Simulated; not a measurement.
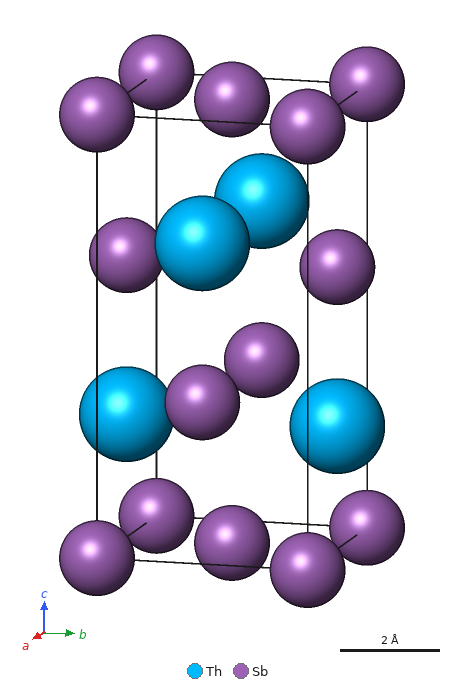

This spheres-only model is shown slightly off an axis. Thin lines show the conventional unit cell, with boundary atoms drawn in all their periodic places.

Question: Read off the composition.

Answer: ThSb₂. The cell holds 2 Th, 4 Sb, counting shared atoms by their share.

Question: To which lattice type does it belong?

Answer: Primitive tetragonal.

Question: Name the space group.

Answer: P4/nmm (No. 129), with Th on 2c, Sb on 2c and Sb on 2a.

Starting structure: a structure type known for this compound. The atoms were relaxed in a fixed cell with DFT PBE, scalar-relativistic, plane waves, PAW.

Cost: a run of the PBE elastic-constant calculation behind this (6 atoms in its input) took 3.7 min of wall time on 4 threads (processor not recorded). The program was a development build.
